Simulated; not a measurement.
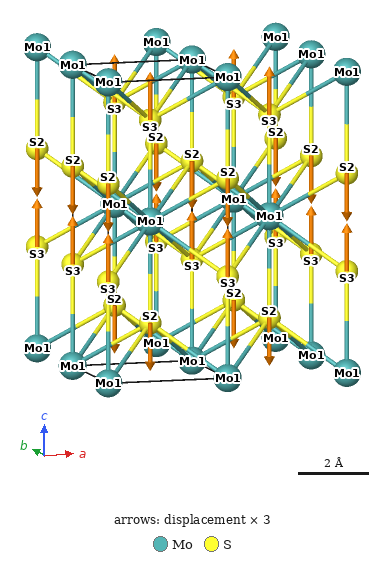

A relaxation of solid MoS₂ (built on the CrSi2-139 type type). The starting structure is drawn; orange arrows show the displacements (the part carried along by the change of the cell is left out), 3 times their true length.

The picture is a ball-and-stick view of the conventional cell (2 times the calculation's cell), repeated 2 × 2 × 1 with one cell outlined, seen slightly off an axis. Lengths and directions refer to the drawn axes.

Computed with DFT, PBEsol, plane waves, PAW. (plane-wave cutoff 420 eV; k-point mesh 8 × 8 × 8; occupations fermi dirac; smearing width 0.03 eV; no spin polarisation; cell and atoms relaxed; force threshold 0.01 eV/Å; at most 120 steps)

Question: What did the optimiser do to the structure, and how much energy did it gain?

Answer: The largest moves relative to the cell, 0.47 Å, are those of S2 and S3. S2 goes along −c. Mo stays in place. Cell: a = b 3.598 → 2.923 Å (−18.8 %), c 8.795 → 11.724 Å (+33.3 %). Volume −12.0 %. Near-neighbour distances that change, for instance: Mo1–S2 2.967 → 4.425 Å, Mo1–Mo1 3.598 → 2.923 Å, S2–S2 3.598 → 2.923 Å, Mo1–S2 (another image) 2.918 → 2.517 Å. Near contacts open: Mo1–S2 (2.97 → 4.43 Å), Mo1–S3 (2.97 → 4.43 Å). Bond angles that change, for instance: Mo1–S3–Mo1 121.3° → 110.4°, Mo1–S3–Mo1 76.1° → 71.0°. The space group stays I4/mmm (No. 139). Over 15 accepted moves (17 points after the start) the energy falls by 1080 meV per atom. The largest force component goes from 1.2 to 0.00068 eV/Å. The pressure goes from −27.60 to 0.00 GPa. At 2 points the geometry stayed and the basis and grid were re-selected for the new cell (energy shift of 13.1 meV per atom at most each time). Cost: 18 s on 2 threads of AMD EPYC 7R13 Processor (Zen 3) (shared host), peak memory 0.66 GiB.
